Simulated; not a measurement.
System: zincblende PbSe, space group F-43m (No. 216), 2 atoms in the primitive cell, relaxed with r2SCAN; cubic a = 6.846 Å. Starting point: PBE, built-in PAW set, no spin polarisation, no spin-orbit coupling, 4×4×4 k mesh, 420 eV cutoff, fixed occupations. Many-body step: G0W0 with empty bands 130, screening cutoff 80 eV and frequency treatment contour deformation.

In PBE the smallest gap over these k points is 0.62 eV, with direct gaps of 1.15 eV at X, 2.15 eV at W and 3.75 eV at Γ.

What does G0W0 give?

Over the k points that were corrected, the smallest gap goes from 0.62 eV in PBE (W to X) to 0.92 eV in G0W0 (W to X), a change of +0.30 eV (+49 %). Counted from the valence top, the lowest empty level moves by +0.30 eV at X, +0.52 eV at W and +0.51 eV at Γ; over the 6 points that were corrected the shifts run from +0.30 to +0.52 eV: a spread of 0.22 eV on a mean of 0.44 eV, so one scissor shift doesn't describe this level. Only two empty levels a point were corrected, so a higher one could drop under them. The top filled level also moves against the valence top, by −0.15 eV at L. Down to 3.1 eV under the top, the filled levels drop by about 0.04 eV more for each eV of depth, so the valence band is stretched by about 4 %.

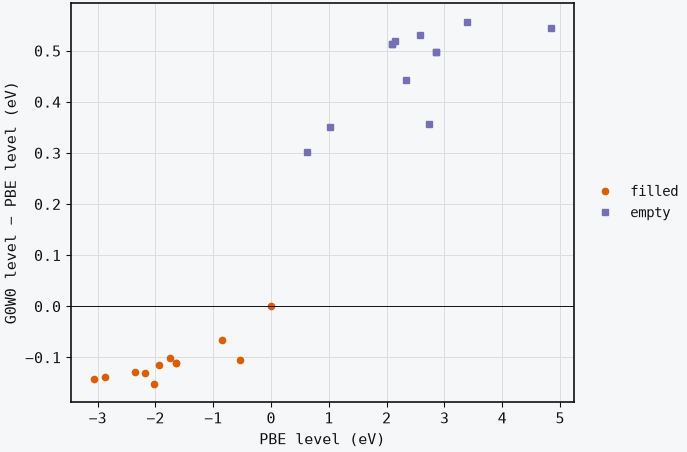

Change of each level from PBE to G0W0 against its PBE energy, both sets counted from their own valence top.

```csv
k point,PBE direct gap (eV),G0W0 direct gap (eV)
X,1.15,1.56
W,2.15,2.67
Γ,3.75,4.37
```

The GW screening of so narrow a gap isn't settled on this k mesh. Spin-orbit coupling is left out, which matters for Pb and Se. The k mesh is thin for GW. The usual form of PbSe is rocksalt. Bands, cutoffs and mesh are finite, so these values aren't at the basis limit.

Cost: the run behind this (2 atoms in its input) took 7.9 s of wall time on 2 threads of AMD EPYC 9R45 (Zen 5), with a peak memory of 0.5 GiB. Command: `dft run input.yaml --threads 2 --pin off --max-ram 3686MiB --backend cpu --events-out ev --progress --plain --runs-dir out`. The host was shared with other jobs. The program was a development build.
